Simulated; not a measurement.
Here is a crystal structure:

```yaml
crystal:
  lattice:
    - [4.10535, 0.00000, 0.00000]
    - [-2.05267, 3.55533, 0.00000]
    - [0.00000, 0.00000, 4.16400]
  atoms:
    - { symbol: Th, position: [0.00000, 0.00000, 0.00000] }
    - { symbol: Si, position: [0.33333, 0.66667, 0.50000] }
    - { symbol: Si, position: [0.66667, 0.33333, 0.50000] }
```

> Say what kind of structure these coordinates give.

It has the composition ThSi$_{2}$. Space group P6/mmm (No. 191), lattice primitive hexagonal. In terms of structure types, this is AlB₂ type. One cell contains 1 Th, 2 Si, 3 atoms in all. Th bonds to twelve Si at 3.15 Å. The Si atoms are each bonded to six Th and three Si (3.15 Å to Th, 2.37 Å to Si). The bonds build a three-dimensional framework.

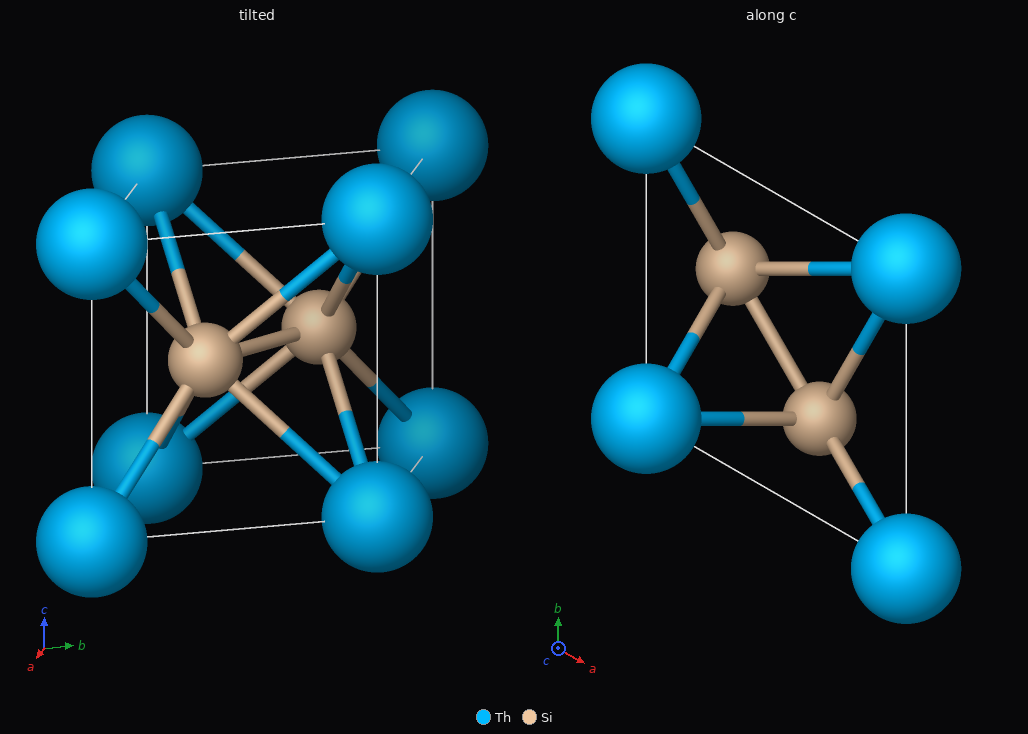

The structure above is drawn in ball-and-stick style and viewed slightly off an axis and along the c axis. The conventional unit cell is outlined; an atom on or near a face, edge or corner is repeated at each equivalent position. Colours: thorium blue, silicon light orange.

The cell started as a structure type known for this compound. It was relaxed at fixed volume with the program, DFT HSE06, scalar-relativistic, plane waves, PAW.

Timing: the HSE06 fixed-volume relaxation behind this (3 atoms in its input) needed 40 s of wall time on 4 threads of AMD EPYC 9R45 (Zen 5), with a peak memory of 2.1 GiB. The command was `dft run input.yaml --threads 4 --pin off --max-ram 8192MiB --backend cpu --events-out ev --progress --plain --runs-dir out`. The host was shared, and the program was a development build.
